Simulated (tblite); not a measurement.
# Single-point calculation, with input and output: GaAs

- system: GaAs (2 atoms in the cell)
- method: with the settings of its input (tblite 0.8.0)

The structure was built on a prototype by a generator. The geometry comes from this level: r2SCAN. It belongs to a series of runs on one base structure; here: temperature = 0.3.

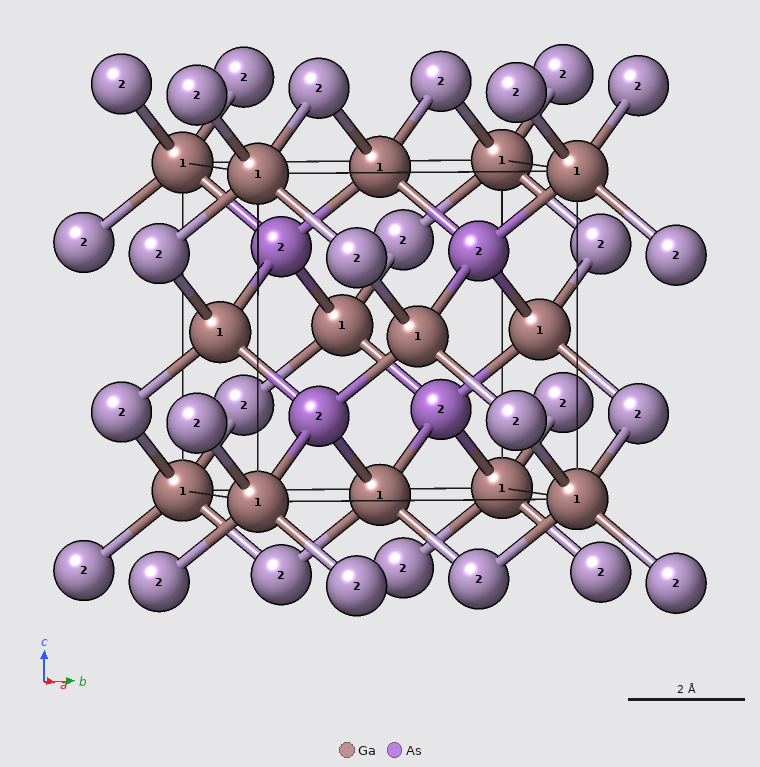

The input geometry (ball-and-stick view of the cell 4 times as large as that of the calculation, set on its symmetry axes, seen at an oblique angle; neighbours outside the cell are drawn fainter; atoms are numbered from 1 in the order of the input). Near neighbours in the crystal (not all of them lie inside the picture): Ga has 4 As at 2.45 Å; As has 4 Ga at 2.45 Å.

### Results in brief

```csv
quantity,value
outcome,converged
space group (tolerance 0.01 Å),F-43m (216)
electrons treated,8
total energy,−97.5902 eV
band gap,2.67 eV
pressure,9.18 GPa
hardware,"1 thread of Arm Neoverse V1, 24 GiB of memory available, shared host"
wall time,6.1 s
peak memory,0.14 GiB
```

### Remarks

Settings noted for this run: temperature = 0.3.

### Input
```python
import json
from ase import Atoms
from ase.build import make_supercell
from ase.units import Bohr, GPa, Hartree
from tblite.interface import Calculator

atoms = Atoms(['Ga', 'As'],
              cell=[[0.0, 2.833085, 2.833085], [2.833085, 0.0, 2.833085], [2.833085, 2.833085, 0.0]],
              scaled_positions=[[-0.0, 0.0, 0.0], [0.25, 0.25, 0.25]],
              pbc=True)
cluster = make_supercell(atoms, [[-2, 2, 2], [-2, -2, 2], [2, -2, 2]])
calc = Calculator('GFN2-xTB', cluster.numbers, cluster.positions / Bohr, lattice=cluster.cell[:] / Bohr, periodic=cluster.pbc)
calc.set('temperature', 0.3 / Hartree)
calc.set('max-iter', 150)
res = calc.singlepoint()
levels = res.get('orbital-energies') * Hartree
nv = round(res.get('orbital-occupations').sum() / 2)
cells = len(cluster) // len(atoms)
out = {'energy_per_cell': res.get('energy') * Hartree / cells, 'homo': levels[nv - 1], 'lumo': levels[nv],
       'stress': (-res.get('virial') * Hartree / cluster.get_volume() / GPa).tolist(), 'charges': res.get('charges')[:len(atoms)].tolist(), 'electrons': 2 * nv / cells}
json.dump(out, open('results.json', 'w'))
for key, value in out.items():
    print(key, value)
```

Launched with:
```bash
python run.py
```

### What the program printed
```
------------------------------------------------------------
  cycle        total energy    energy error   density error
------------------------------------------------------------
      1     -111.3108602132  -1.1172029E+02   2.1211789E-01
      2     -113.9950408785  -2.6841807E+00   1.4875394E-01
      3     -114.7322624407  -7.3722156E-01   7.3837128E-02
      4     -114.7070332895   2.5229151E-02   4.7509162E-02
      5     -114.7634991201  -5.6465831E-02   5.8123694E-03
      6     -114.7639190051  -4.1988493E-04   2.3808175E-03
      7     -114.7638639311   5.5073955E-05   3.0520342E-03
      8     -114.7639467680  -8.2836910E-05   2.8662450E-04
      9     -114.7639483242  -1.5562402E-06   1.7325363E-04
     10     -114.7639483552  -3.0906477E-08   1.2641157E-04
     11     -114.7639482377   1.1749891E-07   4.2512051E-05
     12     -114.7639483900  -1.5232909E-07   1.8289556E-05
------------------------------------------------------------

 total:                                   5.490 sec
energy_per_cell -97.59019066626232
homo -8.494257527018167
lumo -5.8263145465957935
stress [[9.175290071266527, -2.272890067788625e-06, 2.2728815720773688e-06], [-2.2728900674999844e-06, 9.17529007126668, 2.2728865980247484e-06], [2.2728815718629784e-06, 2.2728865980510284e-06, 9.175290071266813]]
charges [-0.03833753468555745, 0.038322890680433264]
electrons 8.0
```
